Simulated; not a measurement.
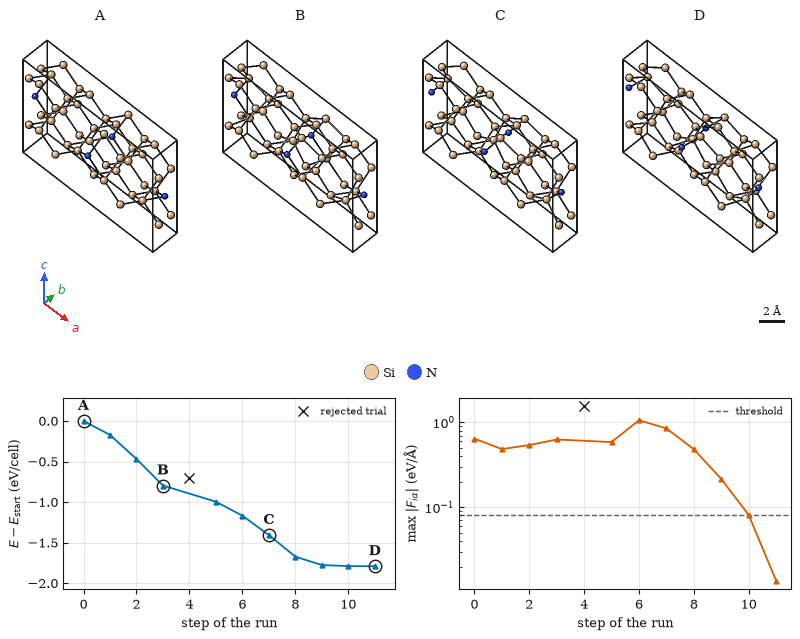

Frames of a relaxation of a defect cell of composition Si$_{16}$N, marked on the history of the run. A ball-and-stick model of the conventional cell (2 times the calculation's cell) (origin shifted), seen slightly off an axis. Lengths and directions refer to the drawn axes.

It is an interstitial N in diamond Si. The run prepares the start of a later molecular dynamics calculation, from a guessed geometry.

Theory: DFT LDA, scalar-relativistic, plane waves, PAW.

Input file:
```yaml
crystal:
  lattice:
    - [0.0, 5.43, 5.43]
    - [5.43, 0.0, 5.43]
    - [5.43, 5.43, 0.0]
  atoms:
    - { symbol: Si, position: [0.0, 0.0, 0.0] }
    - { symbol: Si, position: [0.125, 0.125, 0.125] }
    - { symbol: Si, position: [0.0, 0.0, 0.5] }
    - { symbol: Si, position: [0.125, 0.125, 0.625] }
    - { symbol: Si, position: [0.0, 0.5, 0.0] }
    - { symbol: Si, position: [0.125, 0.625, 0.125] }
    - { symbol: Si, position: [0.0, 0.5, 0.5] }
    - { symbol: Si, position: [0.125, 0.625, 0.625] }
    - { symbol: Si, position: [0.5, 0.0, 0.0] }
    - { symbol: Si, position: [0.625, 0.125, 0.125] }
    - { symbol: Si, position: [0.5, 0.0, 0.5] }
    - { symbol: Si, position: [0.625, 0.125, 0.625] }
    - { symbol: Si, position: [0.5, 0.5, 0.0] }
    - { symbol: Si, position: [0.625, 0.625, 0.125] }
    - { symbol: Si, position: [0.5, 0.5, 0.5] }
    - { symbol: Si, position: [0.625, 0.625, 0.625] }
    - { symbol: "N", position: [0.3739606, 0.876847, 0.86924], spin: 1.0 }
magnetization:
  spin_polarized: true
basis:
  ecutwfc: 420.0
kpoints:
  mp_grid: { grid: [2, 2, 2] }
hamiltonian:
  xc: lda
scf:
  occupations: { method: fermi_dirac, width: 0.02 }
  lower_state_search: "off"
relax:
  f_tol: 0.08
  max_steps: 25
  adjacent_minimum: "off"
```

Run as
```bash
dft run input.yaml --threads 1 --pin off --max-ram 3072MiB --backend cpu --events-out ev --progress --plain --runs-dir out
```

Question: Describe the path.

Answer: Over 10 accepted moves (11 points after the start) the energy falls by 1.790 eV per cell of the calculation. The largest force component goes from 0.64 to 0.014 eV/Å. The line search rejected the trial step at point 4 of the run, counted from 0. The atom that moves furthest is N17 (0.86 Å along [−1 0 1]). Largest moves by element: N 0.86 Å, Si 0.39 Å. The lattice vectors keep their values. Near-neighbour distances that change, for instance: Si9–N17 2.382 → 3.389 Å, Si13–N17 2.363 → 1.836 Å, Si1–N17 2.345 → 1.836 Å, Si11–N17 2.315 → 1.836 Å. Among the angles between lasting bonds that change: Si1–Si6–Si13 109.5° → 84.4°, Si4–Si1–Si6 109.5° → 128.8°, Si2–Si1–Si10 109.5° → 95.4°. The program noted that the starting moments weren't kept. The run may lie on a higher electronic state than the lowest, so the end point isn't shown to be the ground-state structure. From step 0 to 3: Si11 moves most (0.40 Å), energy −0.796 eV per cell of the calculation. From step 3 to 7: N17 moves most (0.32 Å), energy −0.610 eV per cell of the calculation. From step 7 to 11: N17 moves most (0.43 Å), energy −0.384 eV per cell of the calculation.

```csv
step,"E − E(0), meV/atom","largest force component, eV/Å",note
0,0.00,0.6446,
1,-10.11,0.4846,
2,-27.59,0.5403,
3,-46.82,0.6289,
4,-41.21,1.5408,rejected
5,-58.52,0.5860,
6,-68.65,1.0600,
7,-82.72,0.8499,
8,-98.36,0.4818,
9,-104.45,0.2152,
10,-105.21,0.0809,
11,-105.31,0.0136,
```

Limits of the set-up: the k-point mesh may be coarse for a cell with partly filled bands; the periodic images lie only 7.7 Å apart, so the values are limited by the cell's size.

Timing: the LDA relaxation behind this (17 atoms in its input) took 3.8 min of wall time on one thread of Arm Neoverse V1, with a peak memory of 0.64 GiB. The host was shared with other jobs. The program was a development build.
